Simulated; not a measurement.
Consider CdGeAs2.

Input file:

```
crystal:
  lattice:
    - [7.7509982376, 0.0056373093, 0.0631483615]
    - [0.0028186546, 3.9642244106, -0.0046351054]
    - [0.0436662492, -0.0064102271, 5.3938143573]
  atoms:
    - { symbol: Cd, position: [0.0068603073, 0.0062392858, -0.0023382692] }
    - { symbol: Ge, position: [0.2463252683, 0.5244420945, 0.4991565928] }
    - { symbol: As, position: [0.0108527176, -0.025767434, 0.5108357879] }
    - { symbol: As, position: [0.2455992589, 0.4773487124, -0.0190955224] }
    - { symbol: Cd, position: [0.4972101316, -0.0004754807, -0.0004330834] }
    - { symbol: Ge, position: [0.7431796876, 0.5291005662, 0.5138451822] }
    - { symbol: As, position: [0.4915771805, 0.004590386, 0.5106017617] }
    - { symbol: As, position: [0.7539969724, 0.506814037, 0.0001100431] }
kpoints:
  mp_grid: { grid: [2, 4, 4] }
hamiltonian:
  xc: pbesol
scf:
  occupations: { method: fermi_dirac, width: 0.05 }
relax:
  f_tol: 0.01
  cell: {}
  max_steps: 120
output:
  write_density: true
  write_potential: true
  elf: true
  volumetric_format: npy
```

Run with:

```sh
dft run input.yaml --threads 2 --pin off --max-ram 2211MiB --backend cpu --events-out ev --progress --plain --runs-dir out
```

The fields are those of the relaxed geometry.

Space group Pm (the run itself found P1); a cell that goes back to a database of computed crystals (as listed there, or changed since), not necessarily the ambient phase; started from the CaCeN2-123 prototype, which need not be the ambient phase; changed on purpose from its base cell (shaken).

The calculation used an electronic-structure code, DFT, PBEsol, plane waves, PAW.

> Predict the valence pseudo-density and electron localisation function between the atoms.

Ge–As (2.66 Å): ρ is about 0.38 e/Å³ halfway, with its minimum of 0.33 e/Å³ about 1.1 Å from Ge; the ELF is about 0.60 at the midpoint.

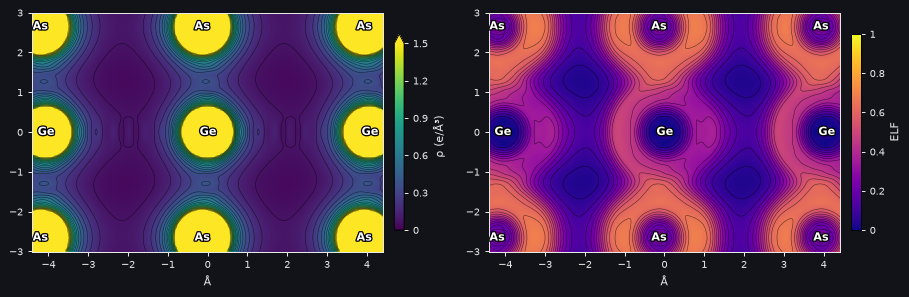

Computed valence pseudo-density and electron localisation function on the (100) plane of the calculation cell, in this order. 

The density is the valence pseudo-density of a PAW calculation; it isn't the true density close to the nuclei.

Time and hardware: the PBEsol relaxation behind this (8 atoms in its input) took 3.2 min on 2 threads of Arm Neoverse V2, with a peak memory of 0.55 GiB. The host was shared, so the time is rough. The program was a development build.
